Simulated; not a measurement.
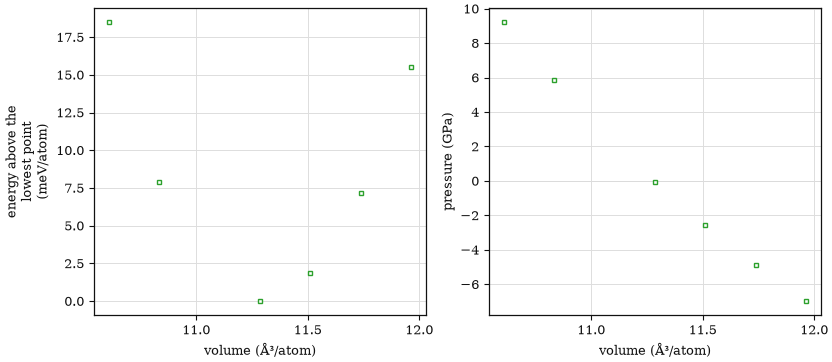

The picture above shows the energy above the lowest point and pressure against volume for P₂O₃, space group Pn-3m (No. 224) (one of a set of cubic test structures, which need not be the stable phase).

Method: equation of state of a cubic crystal from periodic Kohn-Sham density functional theory without spin, third-order Birch-Murnaghan fit to the free energies; pressure corrected for the finite basis (development build). Level: PBE.

structure type cubic X2O3; atoms in cell 10; space group number 224; lattice centring simple cubic; k mesh 12×12×12; occupation method Fermi–Dirac; occupation width 0.06123 eV; wave cutoff 700 eV; datasets hard PAW; density tolerance 1e−09 eV; bands 38; density cutoff ratio 4; search for lower states default.

The point at volume 11.06 Å³/atom is left out of the plot. What does the calculation give there?

| volume (Å³/atom) | energy above the lowest point (meV/atom) | pressure (GPa) |
| --- | --- | --- |
| 11.06 | 1.9 | 2.8 |

Caveats: cubic model structure, not the ambient form; modest k-mesh, values are not fully converged in k.
